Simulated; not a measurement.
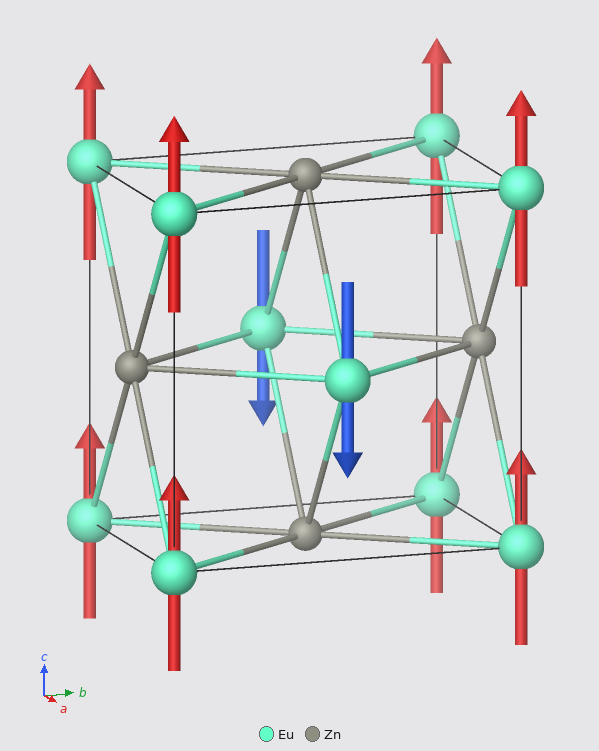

Shown here is a ball-and-stick view of the crystal, taken slightly off an axis. The lines enclose the cell (the run's own, in a reduced setting); boundary atoms appear with their images. Arrows are the site magnetic moments above 0.25 μB; longer means larger, and red and blue are up and down (without spin-orbit coupling the axis itself is arbitrary).

This is the state reached for EuZn. The numbers come from an electronic-structure code, DFT PBE, scalar-relativistic, plane waves, PAW, using a kinetic-energy cutoff of 420 eV, k-points about 0.23 Å⁻¹ apart, Gaussian smearing of 0.05 eV, collinear spins.

Describe the spin arrangement.

Answer. Antiferromagnetic (within this cell). Site moments: 1 Eu +6.9 μB and 1 Eu −6.9 μB. The net spin moment of the whole cell is 0.0 μB.

Provenance: a structure type known for this compound. The cell was then strained or its atoms displaced on purpose. It was relaxed at fixed volume with DFT PBE, scalar-relativistic, plane waves, PAW.

Timing: the PBE fixed-volume relaxation behind this (4 atoms in its input) needed 81 s on 2 threads (processor not recorded). The program was a development build.
